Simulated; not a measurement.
# Run report: V, single-point calculation

- system: V (Pm-3m, 1 atom in the cell)
- method: DFT, PBEsol, all-electron datasets made for the crystal, spin-polarised

Some settings of this run were made unusual or wrong on purpose.

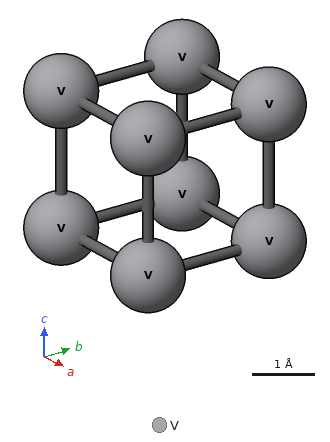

Fig. 1: The structure as given in the input (ball-and-stick view of the cell of the calculation, seen at an oblique angle). An atom can appear more than once, as a periodic image. Near neighbours in the periodic cell (some may lie outside the picture): V has 6 V at 2.41 Å.

Input file
```yaml
crystal:
  lattice:
    - [2.4130991335, 0.0, 0.0]
    - [0.0, 2.4130991335, 0.0]
    - [0.0, 0.0, 2.4130991335]
  atoms:
    - { symbol: V, position: [0.0, 0.0, 0.0] }
kpoints:
  mp_grid: { grid: [17, 17, 17] }
scf:
  occupations: { method: fermi_dirac, width: 0.1 }
  max_iter: 80
hamiltonian:
  xc: pbesol
  pseudopotentials: { kind: all_electron, datasets: crystal }
output:
  forces: true
  stress: true
  eigenvalues: true
magnetization:
  spin_polarized: true
  initial_magnetization: 7
```

Command:
```bash
dft run input.yaml --threads 1 --pin off --max-ram 2048MiB --backend cpu --events-out ev --progress --plain --runs-dir out
```

The program's output
```
Warning: where an SCF of this run starts from atoms to list the orders of its open shells, V (site 0, from 0) starts with 4.00 μB on its 3d shell and 1.00 μB on its 4s shell, in the place of the 7.00 μB that the deck gives it: its open shells can hold no more by Hund's first rule. To start from spheres of the given moment, type scf.initial_density.shell_occupations: []
hamiltonian.pseudopotentials.datasets: crystal makes datasets for this crystal and solves the spheres of its atoms anew in each pass: cutoff 340.0 eV, the density's 1360.0 eV; recipe af06c3fcfa66.33, for an error of 0.50 meV an atom under PBE, 0.5 meV for the cell; an energy difference from a run of another recipe may be off by several times the error for the cell, under r2SCAN by more, where some 0.1 meV an atom stays at smaller errors; V in spheres of 1.207 Å, 13 of its electrons in bands
Engine: dft, aarch64-unknown-linux-gnu
Pseudopotentials: kind: all_electron
Pseudopotential: V, paw, valence charge 13, recommended cutoff 340 eV (normal), crystal/all_electron/pbesol/scalar/gaussian/V, Koelling and Harmon's equation, gaussian nucleus
Functional definition: PBEsol
  exchange = pbesol_x
  correlation = pbesol_c
a search for the magnetic state begins, with frozen cores and fixed partial waves. It gives no result and prints no iterations
the search for the magnetic state of this step took 16 SCF iterations with frozen cores. It stayed in its first state, in which the spheres begin
Crystal: 1 atoms, lattice volume = 14.052 Å³
Basis set: ecut = 340 eV, 203 PW (Γ), exchange–correlation on 30×30×30 points (8 copies of the dense FFT grid, shifted against one another)
Bands: 14, of which v1, the nominal top of the filled ones, is band 7 counted from 1 (6 counted from 0)
Symmetry: 48 space group operations
Space group: Pm-3m (ITA 221), of the structure as read, at distance tolerance 2.4e-5 Å
Magnetic group: BNS 221.92 (UNI 1594), of the structure as read, at distance tolerance 2.4e-5 Å
k-points: 165 of 4913
Non-local potential: V, projectors of the file, l = 0: 2, l = 1: 2, l = 2: 2
PAW form: soft (Blöchl's): semilocal exchange-correlation on the pseudo side does not see the compensation charge
PAW one-centre angular grid: V, 590 points (default); XC on its mesh's 1903 points in the sphere
Initial density: read from a saved state, or passed on in memory by an earlier SCF of this step, an earlier step, the calling program or the single point that the run made first
Starting moments: Σ|m| = 7 μB on 1 of 1 site; this step starts from the density that it was given
Initial wavefunctions: pseudopotential atomic-orbital guess
Functional: x = pbesol(κ = 0.804, μ = 0.12345679012345678), c = pbesol(β = 0.046)
iter 1 solved again at ethr=3.19e-5 eV; its pass at ethr=1.00e-1 eV (dr2=4.15e-3 eV) is discarded
SCF iter   1: F=—  HF=-25804.135406 eV  |F-HF|=—  |Δ(HF+E_count)|=         —  Δρ=4.96e-3 (↑4.96e-3 ↓4.96e-3)  dr2=4.61e-3  dr2_m=3.54e-16  M=-0.000 μB ∫|m|=0.000 μB  β_m=0.30  ethr=3.19e-5  ⟨swp⟩=3.5  Hψ=29606  notcnv=0
preconditioner: auto → none  [metal: Δε(μ)=0.002 eV  Ē_g=12.280 eV  σ=0.100 eV  W_gap=0.01  n_scr=6 (ndim 8)  ℏωp=22.2 eV  f_vac=0.000  D(μ)=1.10/eV (n_scr^D=18)]
SCF iter   2: F=—  HF=-25804.128463 eV  |F-HF|=—  |Δ(HF+E_count)|=   6.94e-3  Δρ=3.92e-3 (↑3.92e-3 ↓3.92e-3)  dr2=3.38e-3  dr2_m=2.04e-16  M=-0.000 μB ∫|m|=0.000 μB  β_m=0.58  ethr=3.19e-5  ⟨swp⟩=2.0  Hψ=6910  notcnv=0
SCF iter   3: F=—  HF=-25804.124502 eV  |F-HF|=—  |Δ(HF+E_count)|=   3.96e-3  Δρ=1.64e-3 (↑1.64e-3 ↓1.64e-3)  dr2=1.44e-3  dr2_m=1.07e-17  M=-0.000 μB ∫|m|=0.000 μB  β_m=0.48  ethr=2.60e-5  ⟨swp⟩=2.2  Hψ=6970  notcnv=0
iter 4 solved again at ethr=1.96e-7 eV; its pass at ethr=1.11e-5 eV (dr2=2.55e-5 eV) is discarded
SCF iter   4: F=—  HF=-25804.124627 eV  |F-HF|=—  |Δ(HF+E_count)|=   1.24e-4  Δρ=2.13e-4 (↑2.13e-4 ↓2.13e-4)  dr2=2.53e-5  dr2_m=6.51e-18  M=-0.000 μB ∫|m|=0.000 μB  β_m=0.48  ethr=1.96e-7  ⟨swp⟩=2.0  Hψ=16240  notcnv=0
SCF iter   5: F=—  HF=-25804.124622 eV  |F-HF|=—  |Δ(HF+E_count)|=   4.61e-6  Δρ=1.06e-4 (↑1.06e-4 ↓1.06e-4)  dr2=5.75e-6  dr2_m=2.56e-18  M=-0.000 μB ∫|m|=0.000 μB  β_m=0.74  ethr=1.95e-7  ⟨swp⟩=2.0  Hψ=6904  notcnv=0
SCF iter   6: F=-25804.124621 eV  HF=-25804.124621 eV  |F-HF|=2.34e-9  |Δ(HF+E_count)|=   8.74e-7  Δρ=7.31e-6 (↑7.31e-6 ↓7.31e-6)  dr2=1.55e-8  dr2_m=7.24e-20  M=-0.000 μB ∫|m|=0.000 μB  ethr=4.42e-8  ⟨swp⟩=2.2  Hψ=6978  notcnv=0
SCF 1 converged in 6 iterations: F = -25804.124620 eV  dr2 = 1.55e-8
  Residual-converged pass: ⟨swp⟩=3.9  Hψ=9436  notcnv=0  max |occ|·‖R‖ = 3.7e-6 eV (tolerance 3.7e-6 eV)  dr2=1.21e-8  dr2_m=7.21e-20  dr2_onsite=1.86e-8  max |Δocc| = 5.1e-10
  greatest PAW one-centre occupation: 0.995 electrons in one spin orbital (limit 2), on the V atom at site 0 (counted from 0), in its partial waves of l = 0
```

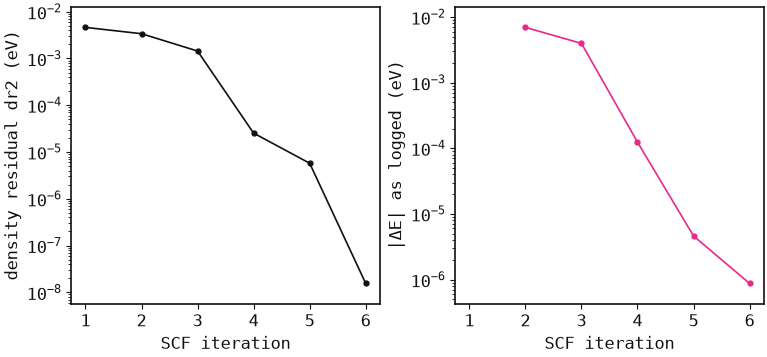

Fig. 2: Convergence of the self-consistent field: density residual dr2 and size of the energy change against the SCF iteration. The residual falls at every step.

```
WARN: the starting moments were not kept: the SCF closed with an absolute magnetisation of 2.0e-10 μB, where they sum to 7 μB in size (1 site). That is at most 0.1 of that sum. Measured as dr2_m measures the in/out step, that magnetisation stands 7.8e-21 eV from none, at or under the dr2_threshold of 3.1e-8 eV: it is no larger than a step whose dr2_m would equal this threshold. The system may hold no moment; this SCF shows only that its start led to no more than that. This SCF took its magnetisation from a saved state (the deck's checkpoint.read, a session's seed or a resume), or from the single point or search that the run made first, and not from the starting moments. Where the run's atoms have moved since that state, how it is taken is a key of its own (checkpoint.density_extrapolation: follow_atoms, where typed, takes the whole of its magnetisation to them with its atoms, but for some exceptions; the density_extrapolation keyword of a session's seed is the same key). To be rid of a resumed run's state, run its deck in a fresh run directory. To be rid of the state of a single point that the run made first, give starting moments in the input or, where a deck that gives them still makes one, type scf.lower_state_search: off. To try another start, run it without that state. A second SCF, from the converged charge density, with the starting moments and any scf.initial_density.shell_occupations laid on it anew, would have followed, and was not run: the deck does not ask for one (magnetization.retry_lost_moments is false, the default). To let it run, set magnetization.retry_lost_moments: true and run the deck again, where that key's refused combinations let it; where memory then withholds it, that run's warning says so.
SCF converged after 6 iterations
Magnetization: -0.0000 μB (6.5000 up, 6.5000 down)
Absolute magnetization: 0.0000 μB (∫|ρ↑−ρ↓|)
Spin contamination: -0.0154 ħ² per cell (⟨S²⟩ above its minimum at these occupations)
Per-site moments (μB) at R_I (Å): [(-4.5517065070401426e-11, 0.99540339256875)]
Free energy (F): -25804.124620 eV
Harris-Foulkes:  -25804.124620 eV  (|F-HF|=2.34e-9)
Internal energy: -25804.086068 eV  (E = F + TS)
E sigma→0 (E₀):  -25804.105344 eV
Entropy (-TS):   -0.038552 eV (-38.552 meV/atom)
Past the cutoff: the bands carry plane waves up to 1.75 times it, of which those up to 1.5 times it add -0.000382 eV an atom, each by itself; the spheres take 0.000146 eV an atom off the energy for waves past 1.75 times it
By the cutoff:   a pressure is off by up to 0.006 GPa (1.2 times the spheres' own share and the shells' term, over an atom's volume, and 0.004 GPa: a bound that held against runs at twice the plane waves)
Past the cutoffs: a stress includes 0.0008 GPa for waves and charges beyond them, in addition to the slope of what the spheres take
In the spheres:  the bands' charges fall short by 1.5e-6 e at most (sound up to 1e-3)
Fermi energy:    16.285850 eV
--- Per-component energies (eV) ---
  E_band       = -147.761097
  E_kinetic    = 181.606260
  E_local      = -857.995127  (includes V_loc(G=0)·N_el)
  E_nonlocal   = -6.083381
  E_hartree    = 428.220985
  E_xc         = -62.580113
  E_vxc        = -81.792367  (∫ρ·V_xc dr)
  E_paw        = -26159.279327  (= ΣΔE_a)
  E_vpaw       = -2342.624868  (= ΣTr[D̂ρ^β])
  E_ewald      = -1430.665872
  E_smearing   = -0.038552  (= −TS)
  E_closure    = 2102.690507  (closes the sum)
  Σ components = -25804.124620   (vs F -25804.124620, Δ=0.00e0)
  The terms above E_closure are by the made datasets' own strengths, without shells solved beside the bands.
--- Forces (eV/Å), atoms counted from 1 ---
  atom   1  V      0.00000000     0.00000000     0.00000000
  max |Σ_I F_I| component: 6.16e-33 eV/Å
--- Stress (GPa, compression-positive) ---
       -0.034360       0.000000       0.000000
        0.000000      -0.034360       0.000000
        0.000000       0.000000      -0.034360
  P = ⅓ Tr σ = -0.0344 GPa (-0.344 kbar)
--- Band table (eV; the first three rows and the last of 330) ---
  k-point 0 ↑: bands = ["-47.3239", "-20.5911", "-20.5911", "-20.5911", "9.7966", "14.0117", "14.0117", "19.9755", "19.9755", "19.9755", "35.0357", "35.0357"]
  k-point 1 ↑: bands = ["-47.3174", "-20.6341", "-20.5875", "-20.5875", "9.9039", "14.0371", "14.0953", "19.8894", "19.8894", "19.9820", "34.1291", "35.2022"]
  k-point 2 ↑: bands = ["-47.2987", "-20.7561", "-20.5770", "-20.5770", "10.2160", "14.1106", "14.3385", "19.6498", "19.6498", "20.0005", "32.3327", "35.6834"]
  k-point 164 ↓: bands = ["-46.7670", "-21.4410", "-21.4395", "-21.4395", "14.1451", "14.2082", "14.2082", "21.3566", "21.3566", "26.8310", "29.7356", "30.3073"]
```

Outcome

```json
{"quantity": "outcome", "value": "converged"}
{"quantity": "space group (tolerance 0.01 Å)", "value": "Pm-3m (221)"}
{"quantity": "electrons in bands (core shells apart)", "value": "13"}
{"quantity": "free energy", "value": "−25804.1246 eV"}
{"quantity": "Fermi energy", "value": "16.286 eV"}
{"quantity": "net moment of the cell", "value": "0.00 μB"}
{"quantity": "integrated absolute moment", "value": "0.00 μB"}
{"quantity": "pressure", "value": "−0.03 GPa"}
{"quantity": "largest force (length of the vector)", "value": "under 0.001 eV/Å"}
{"quantity": "hardware", "value": "1 thread of Arm Neoverse V1, 24 GiB of memory available, shared host"}
{"quantity": "wall time", "value": "41 s"}
{"quantity": "peak memory", "value": "0.54 GiB"}
```

Notes

A setting was made wrong on purpose: an impossible spin (`magnetization`). It hardly changed the energy here: the run converged to that of the sound run within 1 meV per atom. Warnings of the run: some starting moments were not kept.
